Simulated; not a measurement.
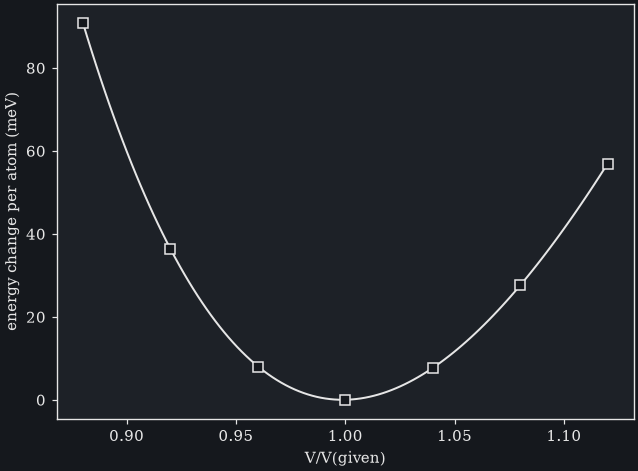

The figure shows the energy change per atom against V/V(given).

Calculation: plane-wave DFT, scalar-relativistic PAW made under PBE with cores redone for the functional, no dispersion; the given relaxed cell is scaled uniformly, energy at zero smearing counts from the unscaled cell, pressure at the given Fermi-Dirac smearing is positive in compression. Level: r2SCAN, spin-polarised. The state reached is ferromagnetic.

> For which of these solids was it computed?
A. Mn, Fm-3m (No. 225), 15.5 Å³/atom
B. Ni, Fd-3m (No. 227), 15.9 Å³/atom
C. Co, P6/mmm (No. 191), 10.8 Å³/atom

B, Ni: energy change per atom from 0.00 meV to 90.84 meV, V0 15.85 Å³/atom, B0 99.5 GPa. The others give: Co, energy change per atom from 0 meV to 136 meV, V0 10.78 Å³/atom, B0 219 GPa; Mn, energy change per atom from 0.00 meV to 59.97 meV.

For Co, limits of the calculation: search for a lower magnetic state is off.

For Mn, limits of the calculation: search for a lower magnetic state is off.

For Ni, limits of the calculation: search for a lower magnetic state is off.

Cost: 21 timed runs behind this (r2SCAN equation of state) needed 13 s to 2.1 min of wall time each (median 44 s), on one thread of Intel Xeon Platinum 8259CL (Skylake/Cascade Lake). The hosts were shared, and the program was a development build.
